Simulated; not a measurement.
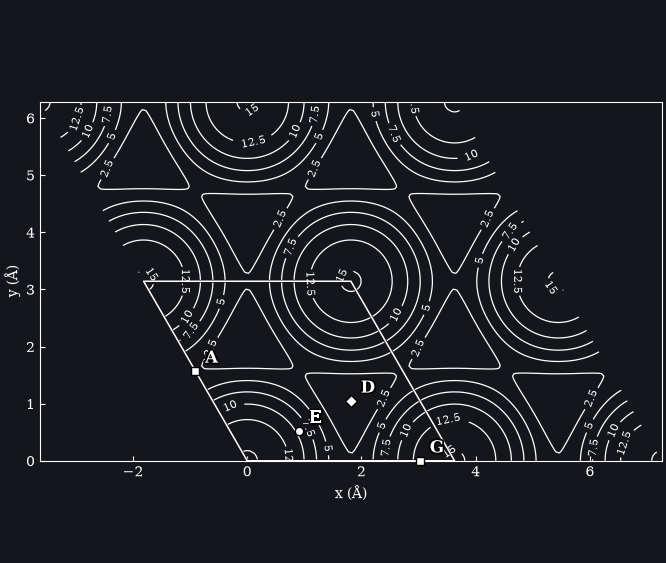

A bilayer of two NbTe₂ sheets of the 1H type (6 atoms in the cell). The upper layer of a bilayer is slid over the lower one; relaxed at each slide: the heights of all atoms; the origin of the map has Te6 above Te2. Places are given modulo a cell vector. The map is drawn in real space over the plane of the slide. The grid has 6 × 6 points; 7 points were computed and 29 follow by symmetry. All energies are given in meV/Å² relative to the lowest grid point. Computed with DFT PBE+D3(BJ), scalar-relativistic, plane waves, PAW. Settings: cutoff 420 eV, k-mesh 9×9×1, gaussian smearing 0.1 eV, no spin polarisation.

Drawn: contour lines labelled in meV/Å², the outline of one cell of the 2 × 2 shown, lettered points. Between grid points the surface is interpolated.

### Is E the lowest point of the computed grid?

No. E lies 9.4 meV/Å² above the lowest grid point, which is at (2/6, 4/6) of the cell vectors.

### What kind of point is each of A, D, E: minimum, saddle, maximum or slope?

A: saddle point; D: minimum; E: on a slope. (In these two coordinates alone; a stationary point may lie a little off the grid point.)

Time and hardware: the run behind this (6 atoms in its input) needed 14 min (wall time) on one thread of Intel Xeon 6975P-C (Granite Rapids). Launch command: `dft run input.yaml --threads 1 --pin off --max-ram 3072MiB --backend cpu --events-out ev --progress --plain --runs-dir out`. The host was shared with other jobs. The program was a development build.
